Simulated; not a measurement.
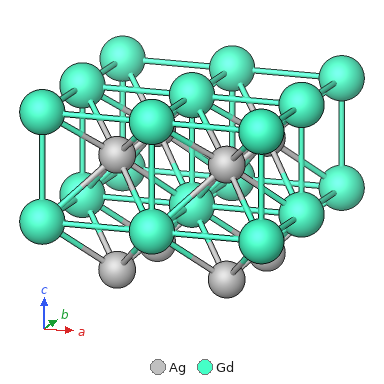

System: H on a slab of content GdAg. The picture shows the clean slab (repeated in the plane, vacuum cut away).

Starting cell:
```yaml
crystal:
  lattice:
    - [3.68360, 0.00000, 0.00000]
    - [0.00000, 3.68360, 0.00000]
    - [0.00000, 0.00000, 22.52540]
  atoms:
    - { symbol: Ag, position: [0.50000, 0.50000, 0.37735] }
    - { symbol: Gd, position: [0.00000, 0.00000, 0.45912] }
    - { symbol: Ag, position: [0.50000, 0.50000, 0.54346] }
    - { symbol: Gd, position: [0.00000, 0.00000, 0.61745] }
```

Method: adsorption at several starting sites on a slab cut from the named crystal, one adsorbate a surface cell, the lower planes held, the adsorption energy counts from the clean slab and the free, spin-polarised adsorbate, negative where bound, plane waves with PAW datasets, Γ-centred k mesh. Level: PBE+U, collinear spin. Hubbard U_eff: Gd f 6 eV.

- crystal formula: GdAg
- crystal space group number: 221
- Miller index h: 1
- Miller index k: 0
- Miller index l: 0
- top plane: Gd
- bottom plane: Ag
- planes: 4
- surface cell: (1, 1)
- slab thickness as cut: 5.53 Å
- vacuum: 17 Å
- surface area: 13.57 Å²
- wave cutoff: 420 eV
- k mesh: 7×7×1
- occupations: Gaussian
- smearing width: 0.1 eV
- boundary: dipole corrected
- magnetic start: parallel
- adsorbate: H

Sites are named by a rule of distances and placed in fractions of the cell vectors a and b; the slab's top layers relax too; key: 1 = top site at (0.00, 0.00); 2 = bridge site at (0.00, 0.50).

Predict the adsorption energy of each starting site.

Among these starts the lowest is no. 2, at −2.878 eV; no. 1 is 0.989 eV higher.

```
starting site  adsorption energy (eV)  height over highest slab atom (Å)  dipole change (e Å)
        no. 1                  -1.889                              1.981               -0.236
        no. 2                  -2.878                              1.150               -0.004
```

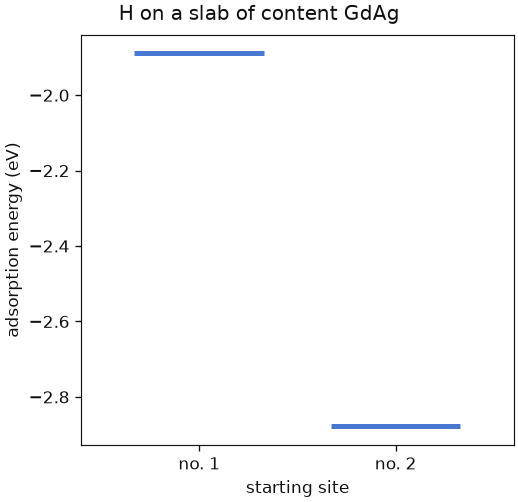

Keep in mind: bands overlap; no spin-orbit coupling, which matters for these elements; state may not be the lowest; xc potential rough in thin density.

Cost: 3 timed runs behind this (PBE+U relaxation; inputs of 4 to 5 atoms) took 42 s to 1.7 min of wall time each, on 4 threads of Arm Neoverse V2. Launch command: `dft run input.yaml --threads 4 --pin off --max-ram 10240MiB --backend cpu --events-out ev --progress --plain --runs-dir out`. The hosts were shared, so the times are rough. The program was a development build.
